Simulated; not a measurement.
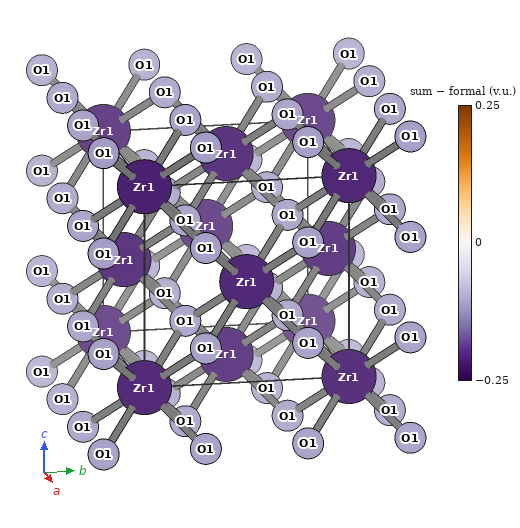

Atoms of ZrO2 (Fm-3m) coloured by their computed bond-valence sum less the size of their formal valence (view slightly off an axis).

Bond valence s = exp((R0 − d)/b), R0 fitted to published crystal structures with b = 0.37 Å, summed over all anions within 5 Å; R0 in Å: Zr4+–O 1.933.

Origin of the cell: the end point of a relaxation with DFT, PBE, plane waves, PAW; the starting structure was generated, so it need not be a known form of this composition.

```
Zr O
1.0
     5.11579    0.00000    0.00000
     0.00000    5.11579    0.00000
     0.00000    0.00000    5.11579
Zr O
4 8
Direct
  0.00000 0.00000 0.00000
  0.00000 0.50000 0.50000
  0.50000 0.00000 0.50000
  0.50000 0.50000 0.00000
  0.25000 0.75000 0.75000
  0.25000 0.25000 0.75000
  0.25000 0.25000 0.25000
  0.25000 0.75000 0.25000
  0.75000 0.75000 0.25000
  0.75000 0.25000 0.25000
  0.75000 0.25000 0.75000
  0.75000 0.75000 0.75000
```

Site labels: Zr1 at 0.000, 0.000, 0.000; O1 at 0.250, 0.750, 0.750.

Which site departs most from its formal valence?

Zr1, whose sum is 3.78 against 4: by this sum it is underbonded.

Give the sums of all sites.

| site | x, y, z | formal valence | bond-valence sum | difference |
| --- | --- | --- | --- | --- |
| Zr1 | 0.000, 0.000, 0.000 | +4 | 3.78 | -0.22 |
| O1 | 0.250, 0.750, 0.750 | −2 | 1.89 | -0.11 |

Is the structure strained by this measure?

The global instability index (root mean square of the differences over all atoms) is 0.16 v.u.: moderate strain, common in real structures. Cells relaxed with PBE tend to have slightly long bonds, which would lower such sums; a cell held at other lengths needn't follow.

The PBE relaxation behind this (3 atoms in its input) needed 1.7 s of wall time on 4 threads of Intel Xeon 6975P-C (Granite Rapids), with a peak memory of 0.37 GiB. Launch command: `dft run input.yaml --threads 4 --pin off --max-ram 7372MiB --backend cpu --events-out ev --progress --plain --runs-dir out`. The host was shared, and the program was a development build.
